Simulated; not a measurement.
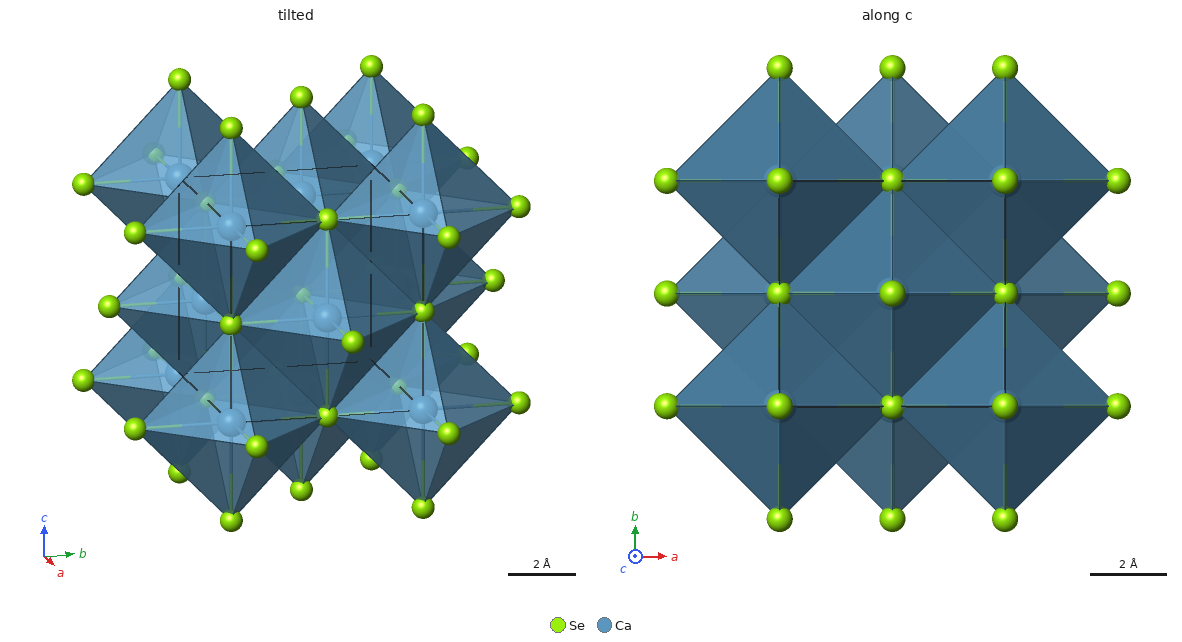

The image is a polyhedral drawing of a crystal, viewed slightly off an axis and along the c axis. Atoms at the boundary of the drawn cell (a repeat of the simulation cell) (the box) are drawn once for each face, edge or corner they touch. A few atoms beyond the faces are included.

CaSe, a = 5.935 Å, b = 5.935 Å, c = 6.054 Å, α = 90.00°, β = 90.00°, γ = 90.00°. Strictly the space group is I4/mmm (No. 139, within 0.01 Å). It is a distorted form of a face-centred cubic structure, space group Fm-3m (No. 225) within 0.25 Å: rock salt (NaCl type). Its origin is a structure type filled with these elements by a generator (whether the compound takes this form wasn't checked). The cell was then strained or its atoms displaced on purpose. The program was used for an electronic-structure calculation on it.

This one geometry was computed with an electronic-structure code (DFT, plane waves, PAW) at three levels of theory: PBE, r2SCAN and HSE06. It was relaxed with r2SCAN and then strained.

How does the band gap change with the level of theory?

PBE: a gap of 2.10 eV, indirect; r2SCAN: a gap of 2.56 eV, indirect; HSE06: a gap of 3.04 eV, indirect.

Collect the results in a table.

| level | cutoff (eV) | k-mesh of the run's cell | gap (eV) | pressure (GPa) |
| --- | --- | --- | --- | --- |
| PBE | 420 | 8×8×8 | 2.10 | -0.3 |
| r2SCAN | 500 | 8×8×8 | 2.56 | -1.0 |
| HSE06 | 420 | 6×6×6 | 3.04 | -0.8 |

Gaps are taken on the k-mesh, the band path or extra points of each run.

Wall time of the runs with 2 atoms in the input: PBE single point, 4.4 s; r2SCAN single point, 8.5 s; HSE06 single point, 2.9 min. They ran on 4 threads of Intel Xeon at 2.5 GHz (Skylake/Cascade Lake). Launch command: `dft run input.yaml --threads 4 --pin off --max-ram 4608MiB --backend cpu --events-out ev --progress --plain --runs-dir out`. This isn't a like-for-like benchmark. The hosts were shared, and the program was a development build.
